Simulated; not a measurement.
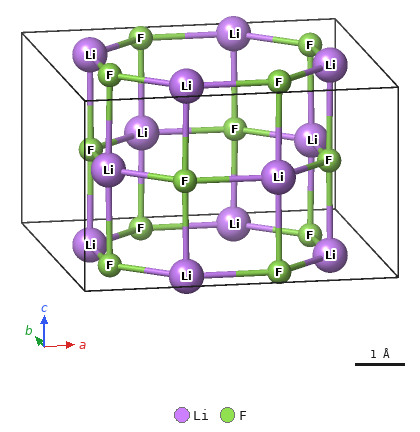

Normal modes of a crystal of LiF (a generated structure), space group I4/mcm (No. 140), at the zone centre. The picture is a ball-and-stick view of the conventional cell (2 times the calculation's cell), seen slightly off an axis. Lengths and directions refer to the drawn axes.

The calculation used DFT PBE, scalar-relativistic, plane waves, PAW.

The input:
```yaml
crystal:
  lattice:
    - [-3.3101717482, 3.3101717482, 2.0167678944]
    - [3.3101717482, -3.3101717482, 2.0167678944]
    - [3.3101717482, 3.3101717482, -2.0167678944]
  atoms:
    - { symbol: Li, position: [0.8535930571, 0.6464069429, 0.5] }
    - { symbol: Li, position: [0.6464069429, 0.1464069429, 0.7928138859] }
    - { symbol: Li, position: [0.3535930571, 0.8535930571, 0.2071861141] }
    - { symbol: Li, position: [0.1464069429, 0.3535930571, 0.5] }
    - { symbol: F, position: [0.3497460845, 0.1502539155, 0.5] }
    - { symbol: F, position: [0.6502539155, 0.8497460845, 0.5] }
    - { symbol: F, position: [0.1502539155, 0.6502539155, 0.800507831] }
    - { symbol: F, position: [0.8497460845, 0.3497460845, 0.199492169] }
basis:
  ecutwfc: 420
kpoints:
  mp_grid: { grid: [8, 8, 8] }
hamiltonian:
  xc: pbe
scf:
  occupations: { method: fixed }
output:
  eigenvalues: true
phonons:
  method: dfpt
  dielectric: true
  rigid_motions: translations
  eigenvectors: true
  qmesh: [2, 2, 2]
  temperatures: { t_max: 1000, t_step: 100 }
  qpath:
    path:
      - [[0.0, 0.0, 0.0], [0.0, 0.0, 0.5], [-0.5, 0.5, 0.5], [0.0, 0.0, 0.0], [0.3428006, 0.3428006, -0.3428006]]
      - [[-0.3428006, 0.6571994, 0.3428006], [-0.5, 0.5, 0.5]]
      - [[0.0, 0.0, 0.5], [0.25, 0.25, 0.25], [0.0, 0.5, 0.0], [0.0, 0.0, 0.0]]
    npoints: 8
```

Command:
```bash
dft run input.yaml --threads 1 --pin off --max-ram 2560MiB --backend cpu --events-out ev --progress --plain --runs-dir out
```

Frequencies are those without the non-analytic (LO–TO) term.

Q: Which optical modes does it have, at what frequencies, and is it stable there?

A: The calculation's cell holds 8 atoms, so there are 21 optical modes, in 16 levels. The optical modes span 2A₂g + 2B₁g + A₂u + 3E_u + 2B₁u + 2E_g + 2B₂g + 2A₁g. No level is unstable.

```csv
level,symmetry,frequency (cm⁻¹),activity
1,A₂g,108,silent
2,B₁g,222,Raman-active
3,A₂u,260,infrared-active
4,E_u,263,infrared-active
5,A₂g,267,silent
6,B₁u,285,silent
7,E_g,298,Raman-active
8,B₁g,325,Raman-active
9,E_g,346,Raman-active
10,B₂g,353,Raman-active
11,B₁u,357,silent
12,A₁g,377,Raman-active
13,E_u,394,infrared-active
14,E_u,423,infrared-active
15,A₁g,502,Raman-active
16,B₂g,511,Raman-active
```

The modes drawn as arrows (one member of each degenerate set), 6 of the levels:

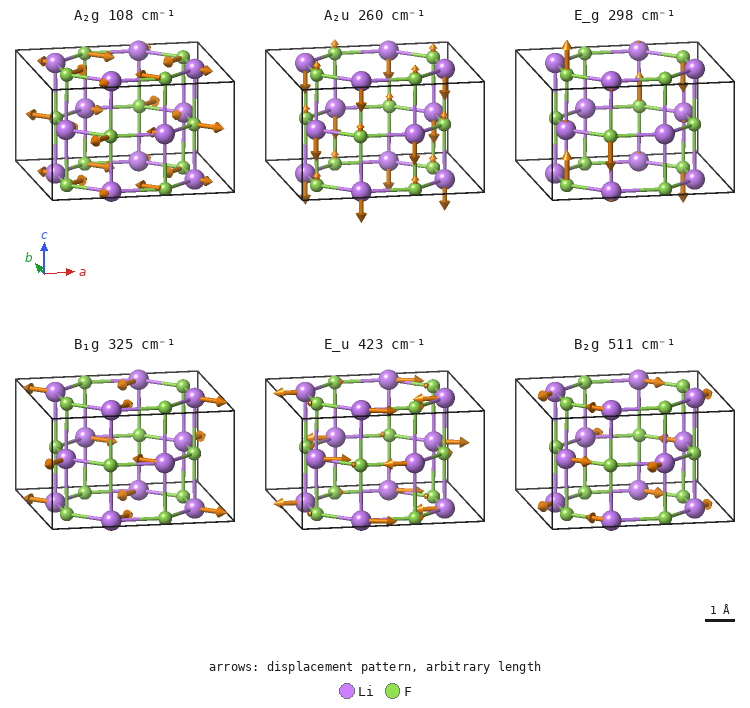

The PBE phonon run behind this took 23 min of wall time on one thread of Arm Neoverse V1, with a peak memory of 2.2 GiB. The host was shared, so the time is rough. The program was a development build.
